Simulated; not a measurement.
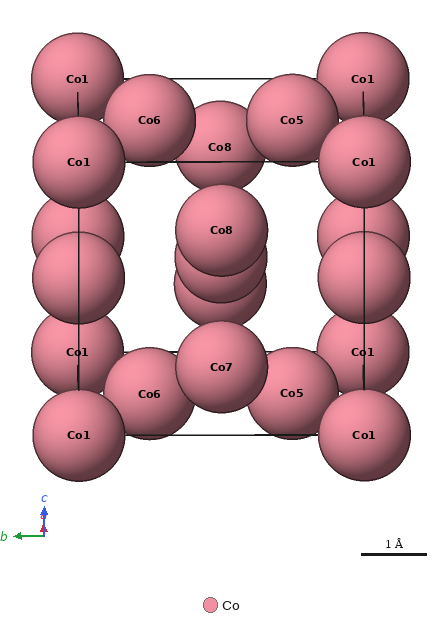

Fig. 1: The input geometry (spheres-only view of the cell of the calculation, seen at an oblique angle; atoms are numbered from 1 in the order of the input).

## Co: geometry relaxation (part 1 of 2)

The run: geometry relaxation of Co (8 atoms in the cell). Method and program: DFT, RPBE, plane waves (420 eV) with PAW, scalar-relativistic, spin-polarised.

The structure was built on a prototype by a generator; it need not be a known phase. Figures and captions count atoms from 1; the log counts them from 0 in places.

What the program printed
```
Engine: dft, aarch64-unknown-linux-gnu
Pseudopotentials: kind: paw
Pseudopotential: Co, paw, valence charge 17, recommended cutoff 420 eV (normal), [file]
Functional definition: RPBE
  parameter kappa = 0.804
  parameter beta = 0.06672455060314922
  exchange = rpbe_x(kappa = kappa, mu = beta*pi^2/3)
  correlation = pbe_c(beta = beta)
Crystal: 8 atoms, lattice volume = 88.589 Å³
Basis set: ecut = 420 eV, 1743 PW (Γ), exchange–correlation on 60×60×60 points (8 copies of the dense FFT grid, shifted against one another)
Bands: 90, of which v1, the nominal top of the filled ones, is band 68 counted from 1 (67 counted from 0)
Symmetry: 48 space group operations
Space group: Pm-3n (ITA 223), of the structure as read, at distance tolerance 4.5e-5 Å
Magnetic group: BNS 223.104 (UNI 1606), of the structure as read, at distance tolerance 4.5e-5 Å
k-points: 20 of 216
Non-local potential: Co, projectors of the file, l = 0: 3, l = 1: 2, l = 2: 3, l = 3: 1
PAW form: soft (Blöchl's): semilocal exchange-correlation on the pseudo side does not see the compensation charge
PAW frozen core: Co, regenerated for the run's functional, and the local potential with it (the file was generated under x = pbe(κ = 0.804, μ = 0.2195149727645171), c = pbe(β = 0.06672455060314922))
PAW one-centre angular grid: Co, 590 points (default); XC on 64 Gauss nodes
Initial density: superposition of atomic densities (chi_scale 0.1, normalization cell)
Starting moments: Σ|m| = 13.6 μB on 8 of 8 sites
Initial wavefunctions: pseudopotential atomic-orbital guess
Functional: x = rpbe, c = pbe(β = 0.06672455060314922)
SCF iter   1: F=—  HF=-41043.677374 eV  |F-HF|=—  |Δ(HF+E_count)|=         —  Δρ=1.05e-1 (↑1.42e-2 ↓1.05e-1)  dr2=6.90e0  dr2_m=1.82e0  M=13.902 μB ∫|m|=14.321 μB  β_m=0.30  ethr=3.10e-3  ⟨swp⟩=4.9  Hψ=11186  notcnv=0  defer=94
Mixer restart at iter 1: flushing history
preconditioner: auto → Kerker (q_TF=auto, 2.930 Å⁻¹)  [metal: Δε(μ)=0.007 eV  Ē_g=7.950 eV  σ=0.050 eV  W_gap=0.03  n_scr=32 (ndim 8)  ℏωp=33.5 eV  f_vac=0.000  D(μ)=9.40/eV (n_scr^D=122)]
spin=Collinear: Kerker preconditioning applied to the charge; magnetization (m = ρ↑ − ρ↓) channel mixes plain (no charge-response kernel on spin).
SCF iter   2: F=—  HF=-41042.077677 eV  |F-HF|=—  |Δ(HF+E_count)|=    1.60e0  Δρ=5.27e-2 (↑3.14e-2 ↓5.27e-2)  dr2=5.14e-1  dr2_m=1.36e0  M=14.022 μB ∫|m|=14.628 μB  β_m=0.42  ethr=3.10e-3  ⟨swp⟩=2.5  Hψ=5727  notcnv=0  defer=321
SCF iter   3: F=—  HF=-41045.423011 eV  |F-HF|=—  |Δ(HF+E_count)|=    3.35e0  Δρ=2.85e-2 (↑2.85e-2 ↓1.86e-2)  dr2=9.02e-2  dr2_m=4.25e-1  M=13.991 μB ∫|m|=14.879 μB  β_m=0.64  ethr=3.78e-4  ⟨swp⟩=2.0  Hψ=5390  notcnv=0  defer=321
SCF iter   4: F=—  HF=-41047.479794 eV  |F-HF|=—  |Δ(HF+E_count)|=         —  Δρ=1.74e-2 (↑1.74e-2 ↓7.26e-3)  dr2=3.36e-1  dr2_m=2.29e-2  M=13.867 μB ∫|m|=15.061 μB  β_m=0.64  ethr=6.63e-5  ⟨swp⟩=2.5  Hψ=7090  notcnv=0  defer=324
Mixer restart at iter 4: flushing history
SCF iter   5: F=—  HF=-41047.594403 eV  |F-HF|=—  |Δ(HF+E_count)|=   1.15e-1  Δρ=4.57e-3 (↑3.49e-3 ↓4.57e-3)  dr2=1.50e-2  dr2_m=1.32e-3  M=13.804 μB ∫|m|=15.057 μB  β_m=0.62  ethr=6.63e-5  ⟨swp⟩=2.3  Hψ=7322  notcnv=0  defer=338
SCF iter   6: F=—  HF=-41047.575721 eV  |F-HF|=—  |Δ(HF+E_count)|=   1.87e-2  Δρ=4.18e-3 (↑4.18e-3 ↓3.07e-3)  dr2=3.62e-2  dr2_m=5.13e-4  M=13.773 μB ∫|m|=15.057 μB  β_m=0.65  ethr=1.10e-5  ⟨swp⟩=2.0  Hψ=7016  notcnv=0  defer=338
SCF iter   7: F=—  HF=-41047.575347 eV  |F-HF|=—  |Δ(HF+E_count)|=   3.74e-4  Δρ=1.24e-3 (↑1.24e-3 ↓1.01e-3)  dr2=1.23e-3  dr2_m=7.67e-5  M=13.746 μB ∫|m|=15.066 μB  β_m=0.82  ethr=1.10e-5  ⟨swp⟩=2.3  Hψ=6084  notcnv=0  defer=338
SCF iter   8: F=—  HF=-41047.576220 eV  |F-HF|=—  |Δ(HF+E_count)|=   8.73e-4  Δρ=5.51e-4 (↑4.09e-4 ↓5.51e-4)  dr2=2.97e-4  dr2_m=8.73e-6  M=13.753 μB ∫|m|=15.076 μB  β_m=0.91  ethr=9.07e-7  ⟨swp⟩=2.0  Hψ=6391  notcnv=0  defer=338
SCF iter   9: F=—  HF=-41047.576259 eV  |F-HF|=—  |Δ(HF+E_count)|=   3.86e-5  Δρ=6.05e-4 (↑3.95e-4 ↓6.05e-4)  dr2=4.86e-4  dr2_m=1.09e-5  M=13.753 μB ∫|m|=15.079 μB  β_m=0.65  ethr=2.19e-7  ⟨swp⟩=2.0  Hψ=6350  notcnv=0  defer=338
SCF iter  10: F=—  HF=-41047.576192 eV  |F-HF|=—  |Δ(HF+E_count)|=   6.62e-5  Δρ=5.85e-5 (↑4.39e-5 ↓5.85e-5)  dr2=3.94e-6  dr2_m=1.88e-7  M=13.752 μB ∫|m|=15.079 μB  β_m=0.82  ethr=2.19e-7  ⟨swp⟩=2.0  Hψ=6097  notcnv=0  defer=338
SCF iter  11: F=—  HF=-41047.576194 eV  |F-HF|=—  |Δ(HF+E_count)|=   1.10e-6  Δρ=1.53e-5 (↑1.16e-5 ↓1.53e-5)  dr2=2.87e-7  dr2_m=1.90e-8  M=13.752 μB ∫|m|=15.079 μB  β_m=0.91  ethr=2.89e-9  ⟨swp⟩=2.0  Hψ=6363  notcnv=0  defer=338
SCF iter  12: F=—  HF=-41047.576194 eV  |F-HF|=—  |Δ(HF+E_count)|=   1.03e-7  Δρ=1.01e-5 (↑4.76e-6 ↓1.01e-5)  dr2=1.24e-7  dr2_m=9.45e-9  M=13.752 μB ∫|m|=15.079 μB  β_m=0.96  ethr=2.11e-10  ⟨swp⟩=2.6  Hψ=5881  notcnv=0  defer=338
SCF iter  13: F=—  HF=-41047.576194 eV  |F-HF|=—  |Δ(HF+E_count)|=   7.72e-9  Δρ=3.73e-6 (↑2.02e-6 ↓3.73e-6)  dr2=2.40e-8  dr2_m=6.24e-10  M=13.752 μB ∫|m|=15.079 μB  β_m=0.92  ethr=9.09e-11  ⟨swp⟩=2.1  Hψ=4666  notcnv=0  defer=338
SCF iter  14: F=—  HF=-41047.576194 eV  |F-HF|=—  |Δ(HF+E_count)|=   2.09e-9  Δρ=1.16e-5 (↑1.70e-6 ↓1.16e-5)  dr2=1.28e-7  dr2_m=2.01e-8  M=13.752 μB ∫|m|=15.079 μB  β_m=0.96  ethr=1.76e-11  ⟨swp⟩=2.0  Hψ=4794  notcnv=0  defer=338
SCF iter  15: F=-41047.576194 eV  HF=-41047.576194 eV  |F-HF|=4.85e-8  |Δ(HF+E_count)|=   2.36e-9  Δρ=7.43e-6 (↑1.36e-6 ↓7.43e-6)  dr2=5.55e-8  dr2_m=7.79e-9  M=13.752 μB ∫|m|=15.079 μB  ethr=1.76e-11  ⟨swp⟩=5.0  Hψ=17096  notcnv=0
SCF 1 converged in 15 iterations: F = -41047.576194 eV  dr2 = 5.55e-8
  greatest PAW one-centre occupation: 1.001 electrons in one spin orbital (limit 2), on the Co atom at site 7 (counted from 0), in its partial waves of l = 1
relax step   1: F+E_penalty+E_count = -41047.57619365 eV  Δ(F+E_penalty+E_count) = +0.000e0 eV  max|allowed force component| = 3.236e-17 eV/Å  Δτ_max = 0.0000 Å  P = +6.994 GPa  Ω = 88.589 Å³  (15 SCF iters, dr2 threshold 1.00e-7 eV, accepted)
Crystal: 8 atoms, lattice volume = 90.320 Å³
Basis set: ecut = 420 eV, 1791 PW (Γ), exchange–correlation on 60×60×60 points (8 copies of the dense FFT grid, shifted against one another)
Initial density: handed on by an earlier stage of this run
Starting moments: Σ|m| = 13.6 μB on 8 of 8 sites; this step starts from the density that it was given
Initial wavefunctions: those handed on with the density
iter 1 solved again at ethr=1.73e-5 eV; its pass at ethr=3.10e-3 eV (dr2=2.35e-2 eV) is discarded
SCF iter   1: F=—  HF=-41047.630142 eV  |F-HF|=—  |Δ(HF+E_count)|=         —  Δρ=3.77e-3 (↑3.77e-3 ↓2.86e-3)  dr2=2.42e-2  dr2_m=4.29e-4  M=13.804 μB ∫|m|=15.181 μB  β_m=0.65  ethr=1.73e-5  ⟨swp⟩=2.1  Hψ=14225  notcnv=0
preconditioner: auto → none  [metal: Δε(μ)=0.017 eV  Ē_g=8.316 eV  σ=0.050 eV  W_gap=0.09  n_scr=6 (ndim 8)  ℏωp=33.2 eV  f_vac=0.000  D(μ)=9.36/eV (n_scr^D=122)]
SCF iter   2: F=—  HF=-41047.628847 eV  |F-HF|=—  |Δ(HF+E_count)|=   1.30e-3  Δρ=4.79e-3 (↑4.79e-3 ↓4.28e-3)  dr2=3.59e-2  dr2_m=7.67e-5  M=13.801 μB ∫|m|=15.173 μB  β_m=0.25  ethr=1.73e-5  ⟨swp⟩=2.0  Hψ=7200  notcnv=0
SCF iter   3: F=—  HF=-41047.620806 eV  |F-HF|=—  |Δ(HF+E_count)|=   8.04e-3  Δρ=1.31e-3 (↑9.34e-4 ↓1.31e-3)  dr2=1.60e-3  dr2_m=8.68e-5  M=13.811 μB ∫|m|=15.184 μB  β_m=0.65  ethr=1.73e-5  ⟨swp⟩=2.0  Hψ=5894  notcnv=0
SCF iter   4: F=—  HF=-41047.626046 eV  |F-HF|=—  |Δ(HF+E_count)|=   5.24e-3  Δρ=7.70e-4 (↑2.18e-4 ↓7.70e-4)  dr2=3.59e-4  dr2_m=1.49e-4  M=13.843 μB ∫|m|=15.211 μB  β_m=0.82  ethr=1.18e-6  ⟨swp⟩=2.0  Hψ=6766  notcnv=0
SCF iter   5: F=—  HF=-41047.628046 eV  |F-HF|=—  |Δ(HF+E_count)|=   2.00e-3  Δρ=9.67e-4 (↑9.67e-4 ↓7.51e-4)  dr2=1.49e-3  dr2_m=4.66e-5  M=13.868 μB ∫|m|=15.234 μB  β_m=0.82  ethr=2.64e-7  ⟨swp⟩=2.0  Hψ=6476  notcnv=0  defer=8
SCF iter   6: F=—  HF=-41047.627819 eV  |F-HF|=—  |Δ(HF+E_count)|=   2.27e-4  Δρ=1.88e-4 (↑1.75e-4 ↓1.88e-4)  dr2=4.21e-5  dr2_m=4.14e-6  M=13.875 μB ∫|m|=15.242 μB  β_m=0.74  ethr=2.64e-7  ⟨swp⟩=2.0  Hψ=6312  notcnv=0  defer=17
SCF iter   7: F=—  HF=-41047.627775 eV  |F-HF|=—  |Δ(HF+E_count)|=   4.39e-5  Δρ=9.66e-5 (↑6.47e-5 ↓9.66e-5)  dr2=1.57e-5  dr2_m=5.64e-7  M=13.879 μB ∫|m|=15.246 μB  β_m=0.82  ethr=3.10e-8  ⟨swp⟩=2.0  Hψ=6397  notcnv=0  defer=26
SCF iter   8: F=—  HF=-41047.627806 eV  |F-HF|=—  |Δ(HF+E_count)|=   3.10e-5  Δρ=3.50e-5 (↑2.93e-5 ↓3.50e-5)  dr2=2.24e-6  dr2_m=2.87e-8  M=13.876 μB ∫|m|=15.244 μB  β_m=0.91  ethr=1.16e-8  ⟨swp⟩=2.0  Hψ=5020  notcnv=0  defer=19
SCF iter   9: F=—  HF=-41047.627808 eV  |F-HF|=—  |Δ(HF+E_count)|=   2.06e-6  Δρ=6.82e-6 (↑4.80e-6 ↓6.82e-6)  dr2=7.40e-8  dr2_m=3.06e-9  M=13.875 μB ∫|m|=15.243 μB  β_m=0.94  ethr=1.65e-9  ⟨swp⟩=2.0  Hψ=6353  notcnv=0  defer=14
SCF iter  10: F=-41047.627808 eV  HF=-41047.627808 eV  |F-HF|=4.94e-8  |Δ(HF+E_count)|=   6.13e-8  Δρ=6.88e-6 (↑1.85e-6 ↓6.88e-6)  dr2=5.59e-8  dr2_m=5.48e-9  M=13.875 μB ∫|m|=15.243 μB  ethr=5.44e-11  ⟨swp⟩=4.8  Hψ=19984  notcnv=0
SCF 2 converged in 10 iterations: F = -41047.627808 eV  dr2 = 5.59e-8
[... from here on the iterations of each SCF are left out, up to the last one ...]
relax step   2: F+E_penalty+E_count = -41047.62780841 eV  Δ(F+E_penalty+E_count) = -5.161e-2 eV  max|allowed force component| = 5.320e-17 eV/Å  Δτ_max = 0.0000 Å  P = +2.988 GPa  Ω = 90.320 Å³  energy of the carried Pulay correction = -1.982e-3 eV  (10 SCF iters, dr2 threshold 8.00e-7 eV, accepted)
Crystal: 8 atoms, lattice volume = 91.655 Å³
preconditioner: auto → none  [metal: Δε(μ)=0.021 eV  Ē_g=8.209 eV  σ=0.050 eV  W_gap=0.10  n_scr=6 (ndim 8)  ℏωp=32.9 eV  f_vac=0.000  D(μ)=9.45/eV (n_scr^D=122)]
SCF 3 converged in 10 iterations: F = -41047.639184 eV  dr2 = 1.40e-7
relax step   3: F+E_penalty+E_count = -41047.63918398 eV  Δ(F+E_penalty+E_count) = -1.138e-2 eV  max|allowed force component| = 5.956e-17 eV/Å  Δτ_max = 0.0000 Å  P = +0.135 GPa  Ω = 91.655 Å³  energy of the carried Pulay correction = -3.486e-3 eV  (10 SCF iters, dr2 threshold 8.00e-7 eV, accepted)
Crystal: 8 atoms, lattice volume = 91.720 Å³
preconditioner: auto → none  [metal: Δε(μ)=0.003 eV  Ē_g=8.189 eV  σ=0.050 eV  W_gap=0.01  n_scr=6 (ndim 8)  ℏωp=32.9 eV  f_vac=0.000  D(μ)=9.43/eV (n_scr^D=122)]
SCF 4 converged in 8 iterations: F = -41047.639140 eV  dr2 = 1.15e-8
relax step   4: F+E_penalty+E_count = -41047.63914007 eV  Δ(F+E_penalty+E_count) = +4.391e-5 eV  max|allowed force component| = 1.157e-16 eV/Å  Δτ_max = 0.0000 Å  P = +0.003 GPa  Ω = 91.720 Å³  energy of the carried Pulay correction = -3.557e-3 eV  (8 SCF iters, dr2 threshold 4.55e-8 eV, accepted)
Basis set: ecut = 420 eV, 1791 PW (Γ), exchange–correlation on 64×64×64 points (8 copies of the dense FFT grid, shifted against one another)
Initial wavefunctions: pseudopotential atomic-orbital guess (no wavefunctions were taken with the density)
preconditioner: auto → none  [metal: Δε(μ)=0.003 eV  Ē_g=8.188 eV  σ=0.050 eV  W_gap=0.01  n_scr=6 (ndim 8)  ℏωp=32.9 eV  f_vac=0.000  D(μ)=9.43/eV (n_scr^D=122)]
SCF 5 converged in 11 iterations: F = -41047.643001 eV  dr2 = 4.68e-12
relax step   5: F+E_penalty+E_count = -41047.64300136 eV  Δ(F+E_penalty+E_count) = -3.861e-3 eV  max|allowed force component| = 8.899e-17 eV/Å  Δτ_max = 0.0000 Å  P = +0.064 GPa  Ω = 91.720 Å³  stress off target by 6.36e-2 GPa  SCF on the basis re-selected at this cell (its energy is not comparable with the rows above)  (11 SCF iters)
basis re-selected at this cell: Δ(F+E_penalty+E_count) = -3.861e-3 eV, ΔP = +0.060 GPa vs the last step (what re-selecting the basis moved, of the pressure what is left beyond the Pulay correction that the steps carried, after the strain that the cell walked since its last selection, with what the two solves' SCF thresholds leave and, on support functions, any second-order correction that the steps lacked; it is no measure of the basis error at this ecutwfc). The dense FFT grid was sized anew with the basis: this SCF ran on 32×32×32 points, the steps before it on 30×30×30, so part of this shift can come from that change (see relax.cell in the input reference). This SCF's stress stands 6.36e-2 GPa from its target on what of the cell is left free (relax.cell.stress_tol is 5.00e-2 GPa) and its largest allowed force component is 8.90e-17 eV/Å (relax.f_tol is 1.00e-2 eV/Å): not within both, so this SCF does not close the relaxation
Crystal: 8 atoms, lattice volume = 91.751 Å³
preconditioner: auto → none  [metal: Δε(μ)=0.003 eV  Ē_g=8.186 eV  σ=0.050 eV  W_gap=0.02  n_scr=6 (ndim 8)  ℏωp=32.9 eV  f_vac=0.000  D(μ)=9.44/eV (n_scr^D=122)]
SCF 6 converged in 8 iterations: F = -41047.642973 eV  dr2 = 1.99e-9
relax step   6: F+E_penalty+E_count = -41047.64297269 eV  Δ(F+E_penalty+E_count) = +2.867e-5 eV  max|allowed force component| = 3.937e-17 eV/Å  Δτ_max = 0.0000 Å  P = +0.001 GPa  Ω = 91.751 Å³  energy of the carried Pulay correction = -3.490e-5 eV  (8 SCF iters, dr2 threshold 1.01e-8 eV, accepted)
iter 1 solved again at ethr=1.21e-8 eV; its pass at ethr=3.10e-3 eV (dr2=1.65e-5 eV) is discarded
SCF iter   1: F=—  HF=-41047.642977 eV  |F-HF|=—  |Δ(HF+E_count)|=         —  Δρ=7.04e-7 (↑7.04e-7 ↓3.20e-7)  dr2=4.55e-10  dr2_m=6.04e-11  M=13.956 μB ∫|m|=15.366 μB  β_m=0.65  ethr=1.21e-8  ⟨swp⟩=4.0  Hψ=23963  notcnv=0
eigensolver tolerance schedule: the retry pair's looser diagonalisation over-reported the residual by 36242.81 of it (diagonalisation noise at 0.17 of the residual, at the tolerance the schedule requests for it); recorded, not acted on — ethr = c·dr2/N_el stays at c = 1.0e-1
SCF iter   2: F=—  HF=-41047.642973 eV  |F-HF|=—  |Δ(HF+E_count)|=   4.74e-6  Δρ=1.07e-6 (↑1.07e-6 ↓6.37e-7)  dr2=1.31e-9  dr2_m=5.77e-11  M=13.956 μB ∫|m|=15.366 μB  β_m=0.30  ethr=1.00e-12  ⟨swp⟩=2.9  Hψ=7567  notcnv=0
SCF iter   3: F=—  HF=-41047.642973 eV  |F-HF|=—  |Δ(HF+E_count)|=  5.46e-10  Δρ=2.58e-7 (↑2.58e-7 ↓1.58e-7)  dr2=5.03e-11  dr2_m=1.36e-11  M=13.956 μB ∫|m|=15.366 μB  β_m=0.32  ethr=1.00e-12  ⟨swp⟩=2.0  Hψ=4819  notcnv=0
SCF iter   4: F=—  HF=-41047.642973 eV  |F-HF|=—  |Δ(HF+E_count)|=  2.91e-11  Δρ=1.34e-7 (↑1.34e-7 ↓1.00e-7)  dr2=6.60e-12  dr2_m=8.13e-12  M=13.956 μB ∫|m|=15.366 μB  β_m=0.66  ethr=1.00e-12  ⟨swp⟩=1.0  Hψ=3600  notcnv=0
SCF iter   5: F=—  HF=-41047.642973 eV  |F-HF|=—  |Δ(HF+E_count)|=  2.91e-11  Δρ=1.07e-7 (↑7.24e-8 ↓1.07e-7)  dr2=1.20e-11  dr2_m=2.54e-12  M=13.956 μB ∫|m|=15.366 μB  β_m=0.55  ethr=1.00e-12  ⟨swp⟩=1.0  Hψ=3600  notcnv=0
SCF iter   6: F=-41047.642973 eV  HF=-41047.642973 eV  |F-HF|=7.28e-12  |Δ(HF+E_count)|=  1.46e-11  Δρ=1.54e-7 (↑3.65e-8 ↓1.54e-7)  dr2=1.67e-11  dr2_m=6.67e-12  M=13.956 μB ∫|m|=15.366 μB  ethr=1.00e-12  ⟨swp⟩=4.0  Hψ=13931  notcnv=0
SCF 7 converged in 6 iterations: F = -41047.642973 eV  dr2 = 1.67e-11
relax step   7: F+E_penalty+E_count = -41047.64297269 eV  Δ(F+E_penalty+E_count) = -1.615e-9 eV  max|allowed force component| = 7.273e-17 eV/Å  Δτ_max = 0.0000 Å  P = +0.002 GPa  Ω = 91.751 Å³  stress off target by 1.75e-3 GPa  SCF on the basis re-selected at this cell (its energy is not comparable with the rows above)  (6 SCF iters)
```

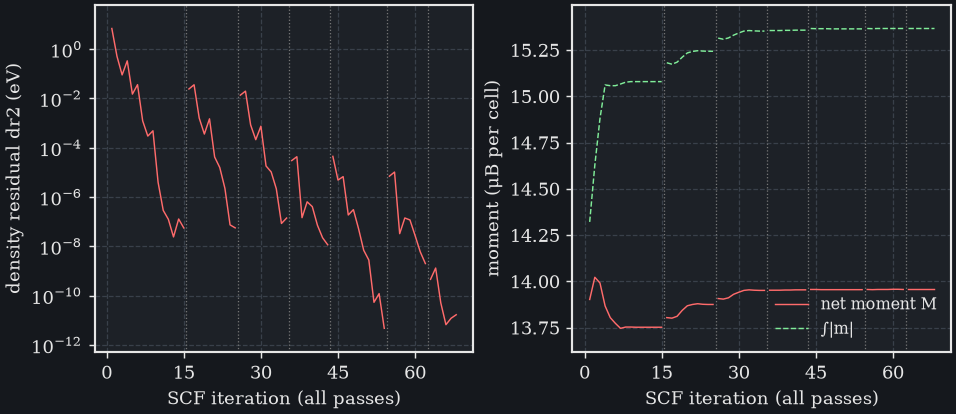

Fig. 2: Convergence of the self-consistent field: density residual dr2 and magnetic moment against the SCF iteration. The dotted lines part the SCF passes of the relaxation: geometry steps, rejected trials and re-solves on a re-selected basis. The 7 passes take 6 to 15 iterations each, 68 in all. The net moment goes from 13.9 to 14.0 μB per cell.

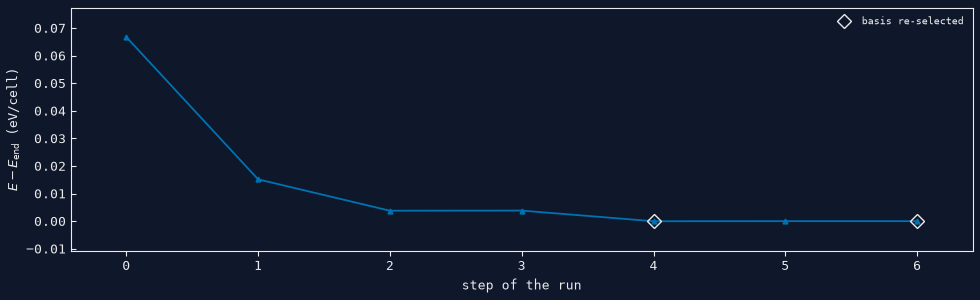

Fig. 3: Progress of the relaxation, step by step (the first geometry is step 0 here and step 1 in the log).

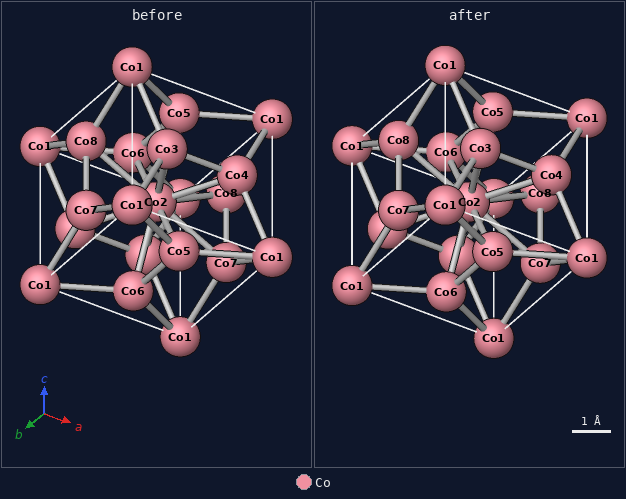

Fig. 4: Before (left) and after (right) the relaxation, at one scale (ball-and-stick view of the cell of the calculation, seen at an oblique angle). After 4 geometry steps the energy has fallen by 66.8 meV per cell of the calculation. All forces vanish by symmetry, so only the cell relaxes. Pressure: 6.99 GPa at the start and 0.00 GPa at the end. The atoms keep their places relative to the cell (all moves are under 0.005 Å). Cell: a = b = c 4.458 → 4.510 Å (+1.2 %). Volume +3.6 %. Distances before and after: Co1–Co3 2.492 → 2.521 Å, Co3–Co4 2.229 → 2.255 Å. The space group stays Pm-3n (No. 223). The energy change given includes the shifts at the re-selections in mid-walk, which come without any move. A last SCF at the same geometry on a re-selected plane-wave basis shifts the energy by next to nothing (0.0 meV per cell of the calculation). (Atoms are counted from 1 in the order of the input.)

Time and hardware: the RPBE relaxation behind this (8 atoms in its input) took 49 s on 4 threads of Arm Neoverse V2, with a peak memory of 0.65 GiB. Command: `dft run input.yaml --threads 4 --pin off --max-ram 8192MiB --backend cpu --events-out ev --progress --plain --runs-dir out`. The host was shared with other jobs. The program was a development build.
